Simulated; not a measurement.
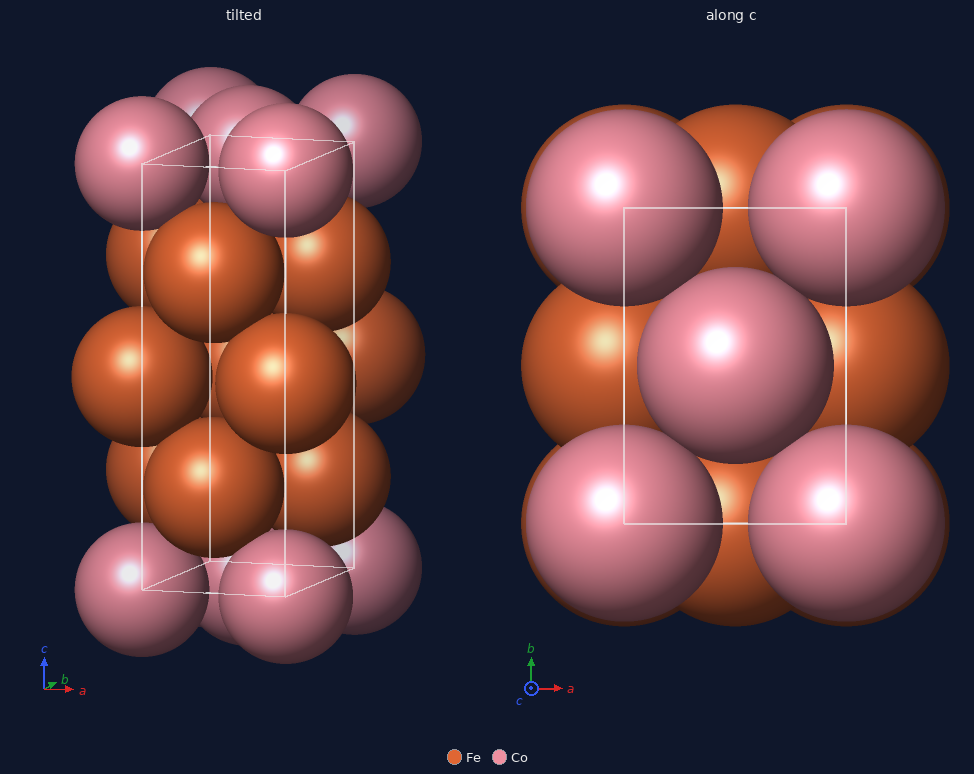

A space-filling rendering, viewed slightly off an axis and along the c axis. One conventional unit cell is outlined, and atoms on its boundary appear in each equivalent place. Cell: a = 2.84 Å, b = 4.03 Å, c = 8.06 Å, α = 90.00°, β = 90.00°, γ = 90.00°.

The model was built from a structure type filled with these elements by a generator (whether the compound takes this form wasn't checked). Earlier steps of the study may have refined or changed the cell and positions. It went into a calculation with the program.

Q: Describe the arrangement of the atoms.

A: Formula: Fe₃Co. The symmetry is that of Cmmm (No. 65), on a base-centred orthorhombic lattice. The cell comprises 2 formula units: 6 Fe, 2 Co. Co is coordinated by four Fe and four Co in a cubic arrangement (about 2.5 Å to Fe, 2.5 Å to Co). Fe takes two kinds of site: 4l with six Fe and two Co in a cubic arrangement (about 2.5 Å to Fe, 2.5 Å to Co); 2d with eight Fe in a cubic arrangement at about 2.5 Å. Some metal-metal contacts may not be counted.

The calculation used DFT LDA, scalar-relativistic, plane waves, PAW, with E_cut = 420 eV, k-points about 0.14 Å⁻¹ apart, Gaussian smearing of 0.1 eV, collinear spins.

Q: Which atoms carry magnetic moments in this run, and how do they order?

A: The state reached is ferromagnetic. Sizes: Fe 2.3 to 2.5 μB and Co 1.8 μB; net moment 9.0 μB in the run's cell of 4 atoms.

Q: Is the electronic structure metallic or gapped?

A: No gap: in this calculation bands cross the Fermi level.

Q: What charge does Bader's analysis assign to each element?

A: Fe -0.01 to +0.05 e; Co -0.09 e.

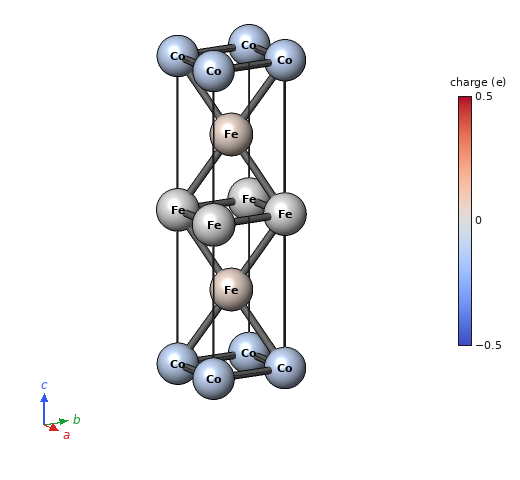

The atoms coloured by those charges. The run's cell of 4 atoms is drawn, so axes and origin can differ from the first picture.

Q: Does this geometry sit at a stationary point of the energy?

A: No. The largest force is 0.01 eV/Å. The pressure is -17.5 GPa, so the cell would contract.

Time and hardware: the LDA single point behind this (4 atoms in its input) needed 45 s (wall time) on 4 threads of Intel Xeon 6975P-C (Granite Rapids), with a peak memory of 1.5 GiB. Command: `dft run input.yaml --threads 4 --pin off --max-ram 8192MiB --backend cpu --events-out ev --progress --plain --runs-dir out`. The host was shared, so the time is rough. The program was a development build.
